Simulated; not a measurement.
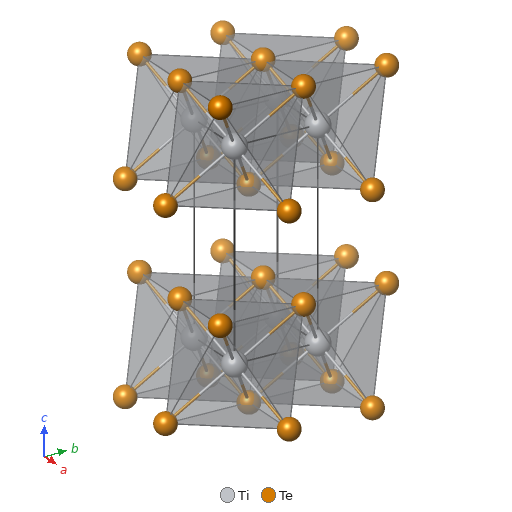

System: TiTe₂, space group P-3m1 (No. 164) (cell built by us, not taken from a database). The picture shows the conventional cell.

Starting cell:
```xyz
3
Lattice="3.8152 0.0000 0.0000 -1.9076 3.3040 0.0000 0.0000 0.0000 6.7680" Properties=species:S:1:pos:R:3 pbc="T T T"
Ti    0.0000    0.0000    0.0000
Te    0.0000    2.2027    1.6866
Te    1.9076    1.1013    5.0814
```

One of the inputs:
```
crystal:
  lattice:
    - [3.8404226135, 0.0, 0.0]
    - [-1.9202113068, 3.3259035445, 0.0]
    - [0.0, 0.0, 6.812811656]
  atoms:
    - { symbol: Ti, position: [0.0, 0.0, 0.0] }
    - { symbol: Te, position: [0.3333333333, 0.6666666667, 0.2492036582] }
    - { symbol: Te, position: [0.6666666667, 0.3333333333, 0.7507963418] }
basis:
  ecutwfc: 500
  ecutrho_ratio: 4
kpoints:
  mp_grid: { grid: [10, 10, 6] }
hamiltonian:
  xc: r2scan
scf:
  occupations: { method: gaussian, width: 0.05 }
output:
  forces: true
  stress: true
  eigenvalues: true
relax:
  f_tol: 0.01
  max_steps: 40
  cell: { stress_tol: 0.1, fix: [volume] }
```

Run as:
```bash
dft run input.yaml --threads 4 --pin off --max-ram 7168MiB --backend cpu --events-out ev --progress --plain --runs-dir out
```

Method: plane-wave density functional theory, PAW datasets, Gaussian smearing 0.05 eV: equation of state, the given cell scaled in volume with shape and atoms relaxed at each volume (as far as symmetry leaves them free). Level: r2SCAN, no spin polarisation.

PAW set soft_2; wave cutoff 500 eV; k mesh 10×10×6; symmetry use detected.

V(given) is 28.44 Å³/atom.

Describe the result: the energy above the given cell and pressure against V/V(given). The V/V(given) takes the values 0.96, 0.98, 1.00, 1.02, 1.04, 1.07.

The energy above the given cell is 3.88 meV/atom at V/V(given) 0.96 and 3.68 meV/atom at 1.07; the lowest computed point is at V/V(given) 1.00 (0.00 meV/atom). The pressure falls from 1.059 GPa at V/V(given) 0.96 to −0.595 GPa at 1.07, and changes sign near 1.01. The solid is metallic at every point.

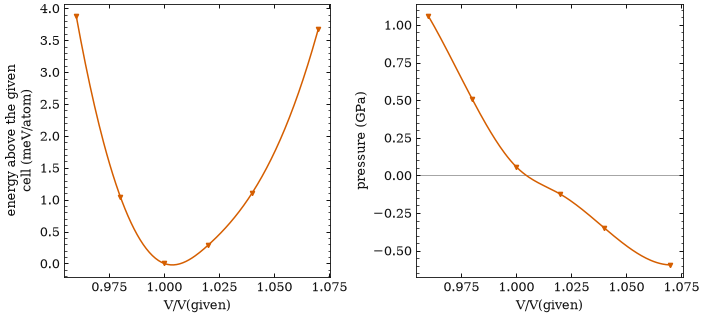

Limits of the calculation: no dispersion term, layers or molecules are underbound; no fit given, since scatter or the place of the minimum failed its tests.

Wall time of the runs with 3 atoms in the input, where recorded: r2SCAN single point, 28 s; r2SCAN fixed-volume relaxation (5 runs), 20 to 34 s each. They ran on 4 threads of Arm Neoverse V2. The times give a sense of scale, and aren't a controlled comparison. The hosts were shared, so the times are rough. The program was a development build.
